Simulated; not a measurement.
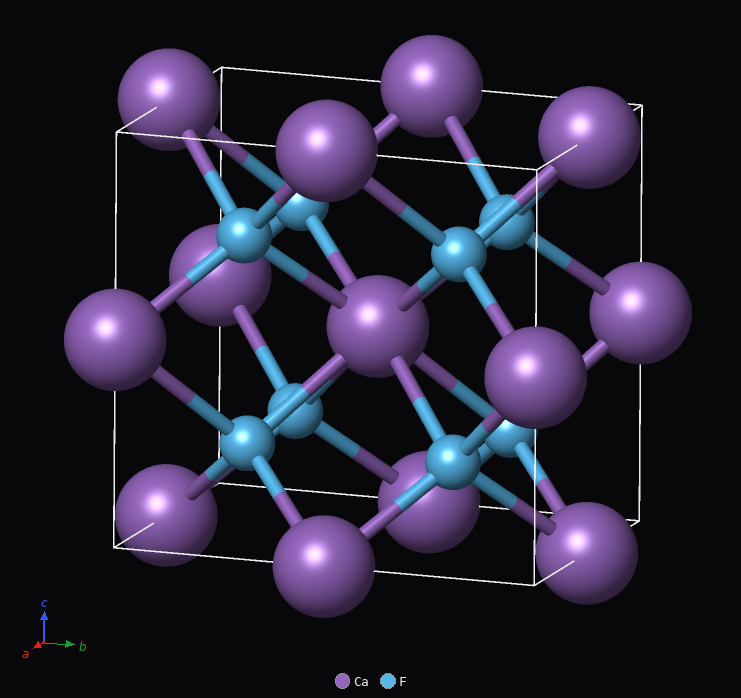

Crystal structure, ball-and-stick style, seen slightly off an axis. The lines enclose the drawn cell (a repeat of the simulation cell); boundary atoms appear with their images. Cell: a = 5.51 Å, b = 5.71 Å, c = 5.54 Å, α = 92.88°, β = 91.48°, γ = 91.09°.

Provenance: a generated cell, made by substituting some atoms of a known structure, with the atoms shaken; not relaxed. It was run through an electronic-structure code as a DFT input.

In words:

The structure is one of CaF2. Its symmetry is the lowest possible, P1. It is a distorted form of a face-centred cubic structure, space group Fm-3m (No. 225) within 0.45 Å: fluorite (CaF₂ type). One cell contains 4 Ca, 8 F, 12 atoms in all. Ca is coordinated by eight F in a distorted cubic arrangement at about 2.2 to 2.6 Å. The coordination shell of F holds four Ca in a distorted tetrahedral arrangement at about 2.2 to 2.6 Å. The bonds build a three-dimensional framework.

Setup: DFT, PAW plane waves, r2SCAN; wavefunction cutoff 500 eV, k-points about 0.33 Å⁻¹ apart, Fermi-Dirac smearing of 0.1 eV, no spin polarisation.

Is it conducting or gapped at this level?

An insulator at this level, with a gap of 7.29 eV on the k-mesh.

Give the Bader charge of each element.

Ca +1.71 e; F -0.85 e.

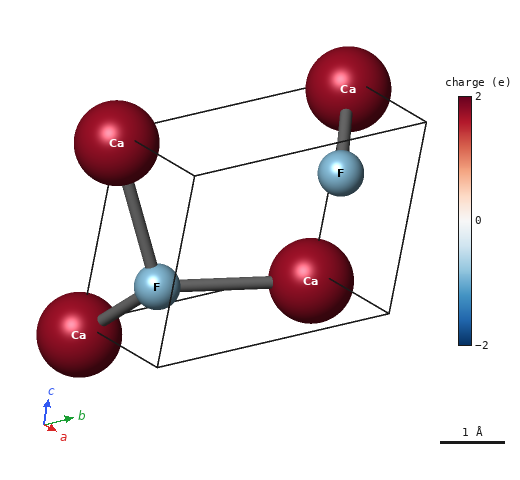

The atoms coloured by those charges. The run's cell of 3 atoms is drawn, so axes and origin can differ from the first picture.

Is this an equilibrium geometry for the method given?

No. The largest force is 1.09 eV/Å, on F. The pressure is -3.2 GPa, so the cell would contract. The stress isn't hydrostatic: its largest component is 6.2 GPa in size.

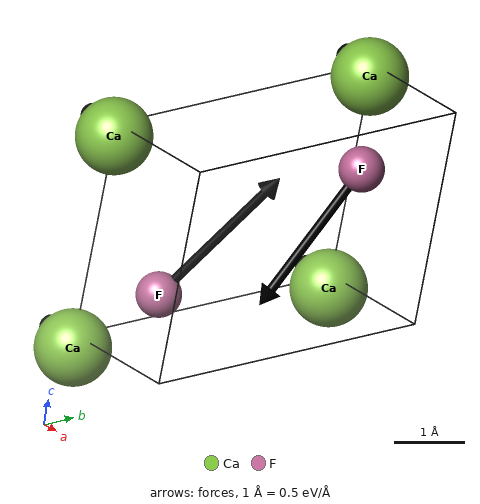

The forces as arrows. The run's cell of 3 atoms is drawn, so axes and origin can differ from the first picture.

Cost: the run behind this (3 atoms in its input) took 45 s (wall time) on 2 threads (processor not recorded). The program was a development build.
